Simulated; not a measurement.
The compound is HfMgN₂ (space group R-3m, No. 166), taken as the end point of a relaxation with DFT LDA, scalar-relativistic, plane waves, PAW; the starting structure was generated, so it need not be a known form of this composition.

```yaml
crystal:
  lattice:
    - [3.14511, 0.00000, 0.00000]
    - [-1.57256, 2.72375, 0.00000]
    - [0.00000, 0.00000, 15.13943]
  atoms:
    - { symbol: Mg, position: [0.00000, 0.00000, 0.00000] }
    - { symbol: Hf, position: [0.66667, 0.33333, 0.83333] }
    - { symbol: N, position: [0.00000, 0.00000, 0.75407] }
    - { symbol: N, position: [0.33333, 0.66667, 0.91260] }
    - { symbol: Mg, position: [0.66667, 0.33333, 0.33333] }
    - { symbol: Hf, position: [0.33333, 0.66667, 0.16667] }
    - { symbol: N, position: [0.66667, 0.33333, 0.08740] }
    - { symbol: N, position: [0.00000, 0.00000, 0.24593] }
    - { symbol: Mg, position: [0.33333, 0.66667, 0.66667] }
    - { symbol: Hf, position: [0.00000, 0.00000, 0.50000] }
    - { symbol: N, position: [0.33333, 0.66667, 0.42073] }
    - { symbol: N, position: [0.66667, 0.33333, 0.57927] }
```

Describe how the polyhedra about Mg are linked (bonds: Mg–N below 2.5 Å).

Mg: MgN6 octahedron, sharing edges with six neighbours.

They form layers of edge-sharing octahedra parallel to (001). Their corner atoms also have Hf as close neighbours (those links are not drawn).

Centre to centre across a shared edge: 3.15 Å.

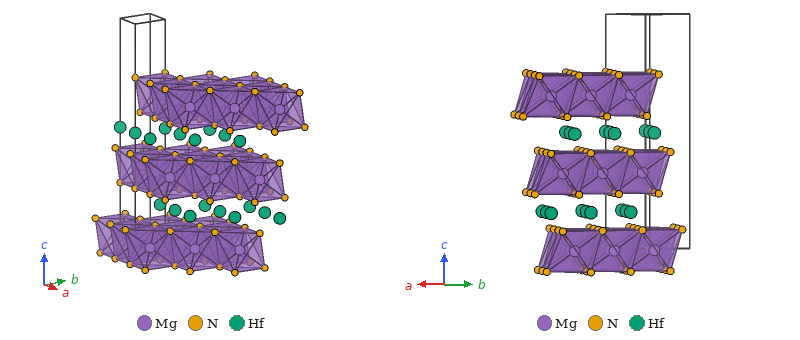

Polyhedra are drawn about Mg (bonds: Mg–N below 2.5 Å); other atoms are plain spheres. Two views of the same piece.

Cost: a run of the LDA cell relaxation behind this (4 atoms in its input) took 36 s of wall time on one thread (processor not recorded). The program was a development build.
